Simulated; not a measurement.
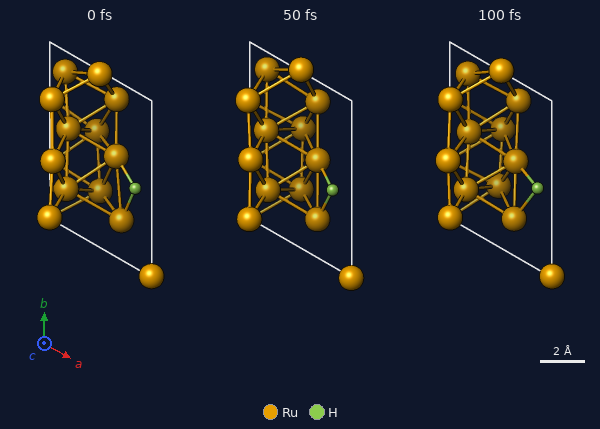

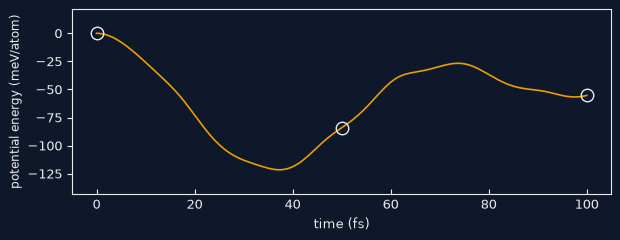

First-principles dynamics of Ru with an interstitial H (13 atoms in the cell), 100 fs long. It starts from the last geometry of an earlier run. Frames and the history of the run. Style: ball-and-stick. Shown: the simulation cell, along the c axis. Bonds to atoms that aren't drawn are left out.

These are results of DFT PBE-D3(BJ), scalar-relativistic, plane waves, PAW, not measurements. Set-up: plane-wave cutoff 420 eV; k-point mesh 2 × 2 × 3; Fermi-Dirac smearing 0.05 eV; Nosé-Hoover thermostat (NVT); set temperature 1680 K; time step 0.5 fs; atoms at rest at the start; thermostat time 100.0 fs.

### What do the frames and curves show?

The mean temperature in the second half is 664 K (standard deviation 148 K). That is still far from the set 1680 K: the thermostat hasn't settled it within this run. The potential energy in the second half lies on average 46.2 meV per atom below the first frame. Root-mean-square distances from the starting positions over the second half, with the common drift of all atoms taken out: Ru 0.24 Å, H 0.21 Å. The run lasts only 100 fs, too short to tell vibration from diffusion. The atoms start at rest, so the thermostat has only the motion that the forces set off to work on.

Limits of the set-up: the k-point mesh may be coarse for a cell with partly filled bands; the periodic images lie only 4.3 Å apart, so the values are limited by the cell's size.

The PBE-D3(BJ) dynamics run behind this (13 atoms in its input) took 8 min (wall time) on 2 threads of Intel Xeon Platinum 8259CL (Skylake/Cascade Lake), with a peak memory of 0.72 GiB. Command: `dft run input.yaml --threads 2 --pin off --max-ram 5120MiB --backend cpu --events-out ev --progress --plain --runs-dir out`. The host was shared, and the program was a development build.
